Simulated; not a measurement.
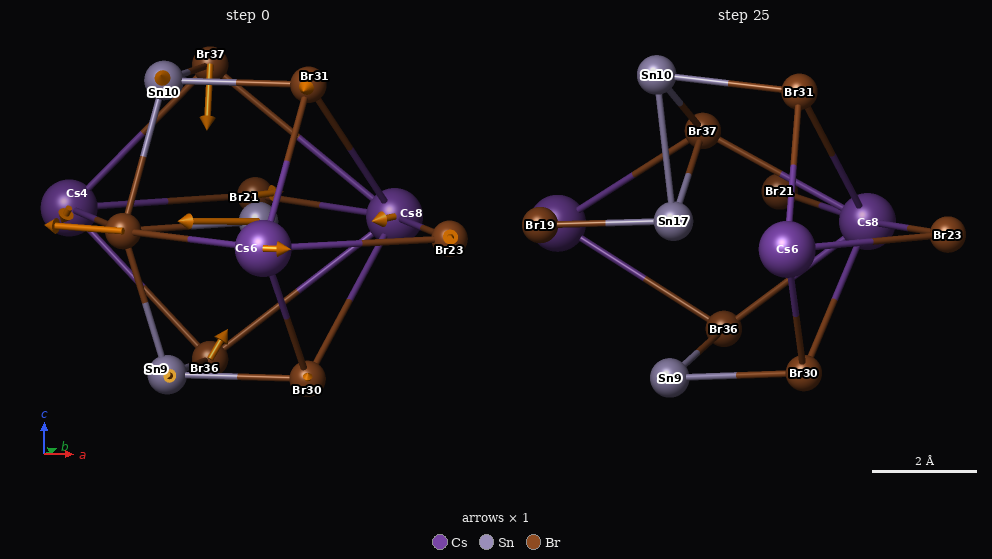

The structure of a defect cell of composition Cs8Sn9Br24 before (left) and after (right) a relaxation, at one scale. The orange arrows give the displacements, at their true length.

A ball-and-stick model of the atoms within 5.0 Å of the atom that moves most (axes of the cell of the calculation (origin shifted)), seen slightly off an axis.

Level of theory: DFT, PBEsol, PAW, plane waves.

Input
```yaml
crystal:
  lattice:
    - [11.500000, 0.000000, 0.000000]
    - [0.000000, 11.500000, 0.000000]
    - [0.000000, 0.000000, 11.500000]
  atoms:
    - { symbol: Cs, position: [0.998672, 0.999133, 0.000444] }
    - { symbol: Cs, position: [0.002662, 0.995259, 0.499957] }
    - { symbol: Cs, position: [0.999412, 0.499895, 0.999659] }
    - { symbol: Cs, position: [0.001479, 0.499137, 0.499426] }
    - { symbol: Cs, position: [0.501705, 0.999845, 0.003013] }
    - { symbol: Cs, position: [0.500536, 0.998990, 0.499358] }
    - { symbol: Cs, position: [0.500773, 0.499936, 0.001331] }
    - { symbol: Cs, position: [0.556127, 0.556714, 0.497135] }
    - { symbol: Sn, position: [0.252448, 0.250571, 0.251964] }
    - { symbol: Sn, position: [0.247579, 0.247746, 0.748913] }
    - { symbol: Sn, position: [0.252336, 0.753694, 0.247574] }
    - { symbol: Sn, position: [0.249298, 0.746143, 0.750408] }
    - { symbol: Sn, position: [0.752573, 0.246835, 0.252366] }
    - { symbol: Sn, position: [0.750372, 0.247847, 0.750689] }
    - { symbol: Sn, position: [0.754514, 0.751651, 0.248190] }
    - { symbol: Sn, position: [0.749816, 0.751835, 0.747249] }
    - { symbol: Sn, position: [0.372772, 0.378248, 0.501236] }
    - { symbol: Br, position: [0.250451, 0.252921, 0.000443] }
    - { symbol: Br, position: [0.192321, 0.194843, 0.498280] }
    - { symbol: Br, position: [0.250737, 0.749813, 0.998642] }
    - { symbol: Br, position: [0.250360, 0.749187, 0.502962] }
    - { symbol: Br, position: [0.752287, 0.249094, 0.001358] }
    - { symbol: Br, position: [0.749803, 0.248864, 0.497939] }
    - { symbol: Br, position: [0.749578, 0.750070, 0.999796] }
    - { symbol: Br, position: [0.747482, 0.750012, 0.498030] }
    - { symbol: Br, position: [0.996882, 0.251991, 0.249524] }
    - { symbol: Br, position: [0.999184, 0.250894, 0.749161] }
    - { symbol: Br, position: [0.001185, 0.747582, 0.249594] }
    - { symbol: Br, position: [0.998236, 0.749791, 0.748576] }
    - { symbol: Br, position: [0.499671, 0.249828, 0.253009] }
    - { symbol: Br, position: [0.501337, 0.248985, 0.749845] }
    - { symbol: Br, position: [0.500029, 0.750383, 0.251245] }
    - { symbol: Br, position: [0.502885, 0.749040, 0.747871] }
    - { symbol: Br, position: [0.251653, 0.001243, 0.250634] }
    - { symbol: Br, position: [0.251607, 0.001979, 0.754323] }
    - { symbol: Br, position: [0.249209, 0.500237, 0.252316] }
    - { symbol: Br, position: [0.248962, 0.501694, 0.749342] }
    - { symbol: Br, position: [0.748535, 0.001101, 0.248530] }
    - { symbol: Br, position: [0.752833, 0.999644, 0.746863] }
    - { symbol: Br, position: [0.751265, 0.501346, 0.248644] }
    - { symbol: Br, position: [0.747906, 0.501230, 0.752050] }
  symmetry: { detect: false }
kpoints:
  mp_grid: { grid: [1, 1, 1], shift: [0.25, 0.25, 0.25] }
hamiltonian:
  xc: pbesol
scf:
  occupations: { method: fermi_dirac, width: 0.01 }
relax:
  f_tol: 0.03
  max_steps: 80
  escape_saddle: false
  adjacent_minimum: "off"
output:
  forces: true
  eigenvalues: true
  populations: true
```

Launched with:
```bash
dft run in.yaml --threads 7 --pin off --max-ram 13300MiB --runs-dir r --events-out ev --progress --plain
```

Describe what moved and what it gained.

Answer. The energy falls by 2.419 eV per cell of the calculation in 25 geometry steps. The largest force component goes from 1.8 to 0.02 eV/Å. The atom that moves furthest is Sn17 (1.87 Å roughly along [−1 −1 0]). Largest moves by element: Sn 1.87 Å, Br 1.75 Å, Cs 0.69 Å. The lattice vectors keep their values. Some distances before and after: Cs6–Br19 4.200 → 6.336 Å, Cs8–Sn17 2.943 → 4.255 Å, Cs8–Br37 4.614 → 3.628 Å, Cs8–Br36 4.561 → 3.647 Å. New near contacts form: Sn17–Br37 (3.49 → 2.78 Å). Near contacts open: Cs6–Br19 (4.20 → 6.34 Å). Bond angles that change, for instance: Cs4–Br37–Sn10 89.3° → 112.5°. Cost: 4.3 min on 7 threads of Arm Neoverse-V2, peak memory 2.3 GiB.
